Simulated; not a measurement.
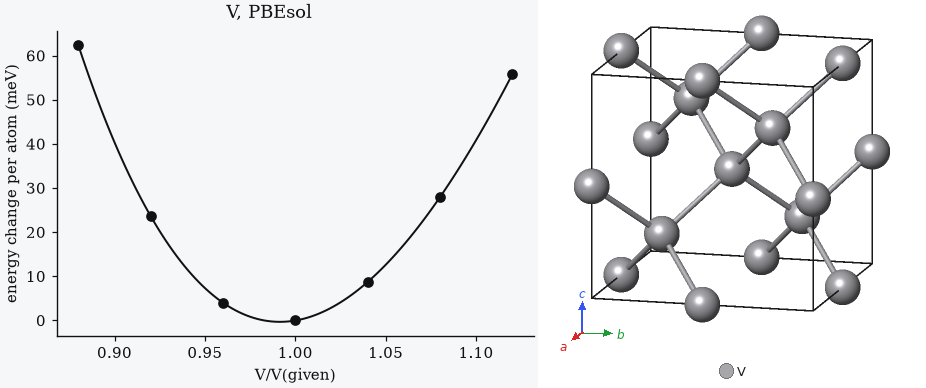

The plot gives the computed energy change per atom against V/V(given) for V, space group Fd-3m (No. 227). The conventional cell is drawn beside the plot.

Structure:
```
CELL_PARAMETERS angstrom
0.00000 2.59892 2.59892
2.59892 0.00000 2.59892
2.59892 2.59892 0.00000
ATOMIC_POSITIONS crystal
V 0.12500 0.12500 0.12500
V 0.87500 0.87500 0.87500
```

How it was computed, with an electronic-structure code: plane-wave DFT, scalar-relativistic PAW made under PBE with cores redone for the functional, no dispersion; the given relaxed cell is scaled uniformly, energy at zero smearing counts from the unscaled cell, pressure at the given Fermi-Dirac smearing is positive in compression. Level: PBEsol, no spin polarisation.

wave cutoff 420 eV; smearing width 0.1 eV; k mesh 12×12×12.

V(given) is 17.55 Å³/atom.

From this curve and the settings, what does the calculation give for the pressure at the same points?

The pressure falls from 11.61 GPa at V/V(given) 0.88 to −6.56 GPa at 1.12, and changes sign near 1.00.

```
V/V(given)  pressure (GPa)
      0.88           11.61
      0.92            6.93
      0.96            3.09
      1.00           -0.05
      1.04           -2.64
      1.08           -4.79
      1.12           -6.56
```

Cost: 7 timed runs behind this (PBEsol equation of state; inputs of 2 atoms) took 0.83 to 1.6 s of wall time each (median 1.1 s), on 2 threads of Arm Neoverse V2. Launch command: `dft run input.yaml --threads 2 --pin off --max-ram 5120MiB --backend cpu --events-out ev --progress --plain --runs-dir out`. The hosts were shared, and the program was a development build.
